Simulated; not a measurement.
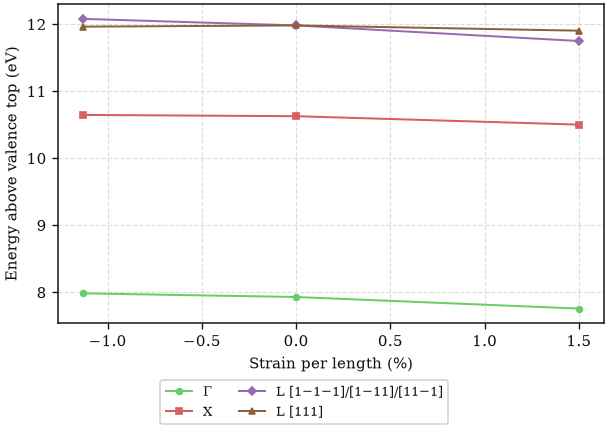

Lowest conduction level at each named k point, counted from the valence-band top at Γ.

System: zincblende LiF, space group F-43m, 2 atoms in the primitive cell, relaxed with r2SCAN; unstrained, cubic a = 4.289 Å. The cell is strained biaxially in the (111) plane; the length along [111] and the atoms are relaxed again with r2SCAN. Points keep the names of the unstrained cell; those that the strain makes unlike carry their directions on the cubic axes x, y, z. PBE, built-in PAW set, no spin polarisation, no spin-orbit coupling, 10×10×10 k mesh, 420 eV cutoff, Fermi-Dirac smearing of 0.02 eV.

Q: How does the strain split the L points of the conduction band?

A: Unstrained, the L points are equivalent. At +1.5 % the lowest conduction level is 11.75 eV at L [1−1−1]/[1−11]/[11−1] and 11.90 eV at L [111] above the valence top, a splitting of 0.15 eV, or 103 meV for each 1 % of strain on average.

Q: Which of these conduction levels is lowest, and does that change?

A: The lowest is the one at Γ, over the whole range, so among these points the gap stays direct.

The values:
| strain | Γ (eV) | X (eV) | L [1−1−1]/[1−11]/[11−1] (eV) | L [111] (eV) |
| --- | --- | --- | --- | --- |
| −1.13 % | 7.99 | 10.65 | 12.08 | 11.96 |
| 0 % | 7.93 | 10.63 | 11.98 | 11.98 |
| +1.5 % | 7.76 | 10.50 | 11.75 | 11.90 |

The strain splits the threefold valence top at Γ, and levels count from its highest part. LDA, GGA and most meta-GGA functionals understate gaps. The usual form of LiF is rocksalt.

Cost: 3 timed runs behind this (PBE single point; inputs of 2 atoms) needed 1.5 to 2.9 s of wall time each, on 2 to 4 threads (processor not recorded). The program was a development build.
